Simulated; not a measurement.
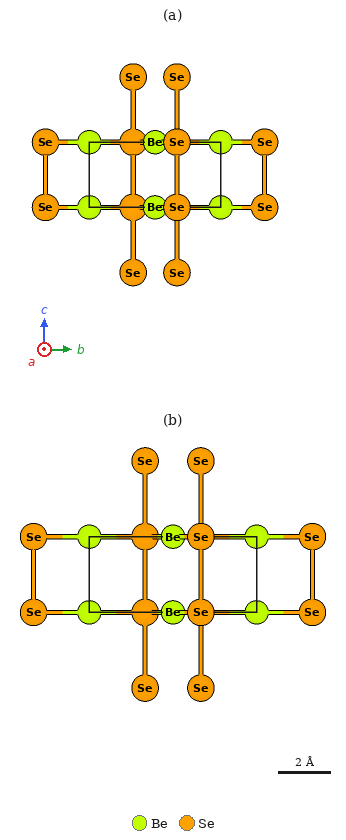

The structure of crystalline Be₃Se₂ (a generated structure, set up in P6/mmm) (coarse preliminary run) before (top) and after (bottom) a relaxation, at one scale.

Style: ball-and-stick. Shown: the cell of the calculation, along the a axis.

Method: DFT PBE, scalar-relativistic, plane waves, PAW.

Input file:
```yaml
crystal:
  lattice:
    - [5.85808796, 0.0, 0.0]
    - [-2.92904398, 5.07325299, 0.0]
    - [0.0, 0.0, 2.51505483]
  atoms:
    - { symbol: Be, position: [0.5, 0.0, 0.0] }
    - { symbol: Be, position: [0.0, 0.5, 0.0] }
    - { symbol: Be, position: [0.5, 0.5, 0.0] }
    - { symbol: Se, position: [0.33333333, 0.66666667, 0.0] }
    - { symbol: Se, position: [0.66666667, 0.33333333, 0.0] }
basis:
  ecutwfc: 420
kpoints:
  mp_grid: { grid: [3, 3, 6] }
hamiltonian:
  xc: pbe
scf:
  occupations: { method: gaussian, width: 0.1 }
  lower_state_search: "off"
output:
  forces: true
  stress: true
  eigenvalues: true
relax:
  adjacent_minimum: "off"
  f_tol: 0.04
  max_steps: 70
  cell: { stress_tol: 0.4 }
```

Command:
```bash
dft run input.yaml --threads 1 --pin off --max-ram 2048MiB --backend cpu --events-out ev --progress --plain --runs-dir out
```

> Describe what moved and what it gained.

The energy falls by 10.180 eV per cell of the calculation in 8 accepted moves (10 points after the start). All forces vanish by symmetry, so only the cell relaxes. The pressure goes from 82.13 to 0.04 GPa. At 2 points the geometry stayed and the basis and grid were re-selected for the new cell (energy shift of 0.199 eV per cell of the calculation at most each time). No atom moves by more than 0.005 Å relative to the cell. The drawn cell changes as follows: a = b 5.858 → 7.456 Å (+27.3 %), c 2.515 → 2.921 Å (+16.2 %); the volume changes by +88.2 %. Near-neighbour distances that change, for instance: Be1–Se4 1.691 → 2.152 Å, Se4–Se4 2.515 → 2.921 Å. The space group stays P6/mmm (No. 191). Cost: 13 s on 1 thread of Intel(R) Xeon(R) 6975P-C (Granite Rapids), with other jobs on the host, peak memory 0.45 GiB.

Limits of the set-up: the k-point mesh may be coarse for a cell with partly filled bands.
